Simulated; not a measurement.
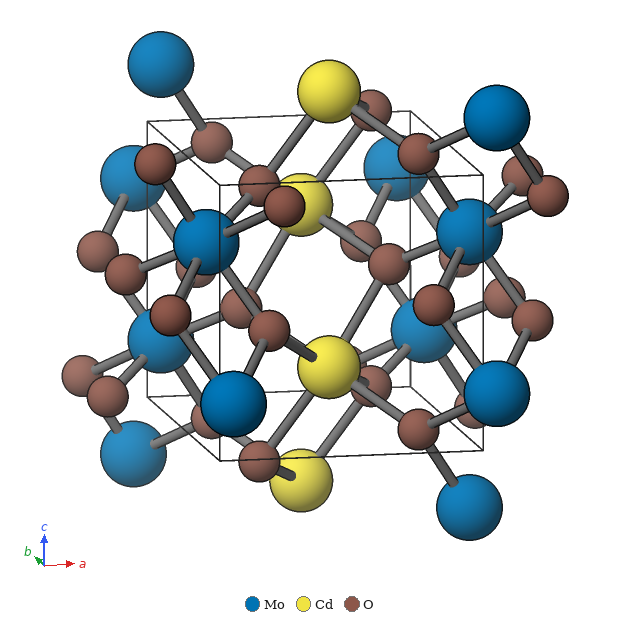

A ball-and-stick rendering, viewed slightly off an axis. The lines enclose the conventional unit cell; boundary atoms appear with their images. Atoms of adjacent cells appear where they bond to atoms in the box. Cell: a = 5.00 Å, b = 6.11 Å, c = 5.21 Å, α = 90.00°, β = 90.31°, γ = 90.00°.

The picture shows a generated cell, made by putting these elements into a known structure type (the compound may or may not exist in this form); the geometry isn't optimised. It was run through an electronic-structure code as a DFT input.

> Give a description of the structure.

The solid is CdMoO$_{4}$. It belongs to space group P2/c (No. 13) and has a primitive monoclinic lattice. It has 12 atoms to the cell (2 Cd, 2 Mo, 8 O). The coordination shell of Mo holds six O at about 1.9 to 2.3 Å. Around each Cd lie six O in a distorted octahedral arrangement at about 2.1 to 2.4 Å. O takes two kinds of site: 4g with two Cd and one Mo (about 2.2 to 2.4 Å to Cd, 1.9 Å to Mo); 4g with two Mo and one Cd in a distorted trigonal planar arrangement (about 2.0 to 2.3 Å to Mo, 2.1 Å to Cd). The bonds build a three-dimensional framework.

Theory: DFT, PAW plane waves, PBEsol, spin-orbit. Numerical settings: a kinetic-energy cutoff of 420 eV, a 4×3×4 k-point grid, cold smearing of 0.084 eV, no moments seeded, so the run stays non-magnetic, spinor wavefunctions.

> Does it come out as a metal, or with a gap?

A semiconductor at this level, with a gap of 1.76 eV on the k-mesh.

> State the Bader charges by element.

Cd +1.36 e; Mo +2.55 e; O -1.03 to -0.93 e.

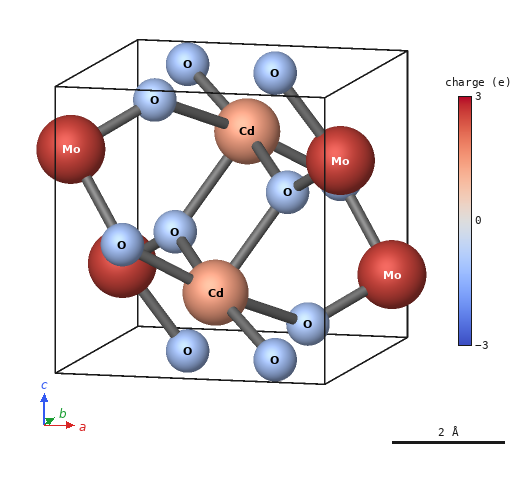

The atoms coloured by those charges. The run's cell of 12 atoms is drawn.

> Are forces and stress small enough to call this relaxed?

No. The largest force is 3.57 eV/Å, on O. The pressure is -18.8 GPa, so the cell would contract.

Run time: the run behind this (12 atoms in its input) took 2.2 min (wall time) on 4 threads (processor not recorded). The program was a development build.
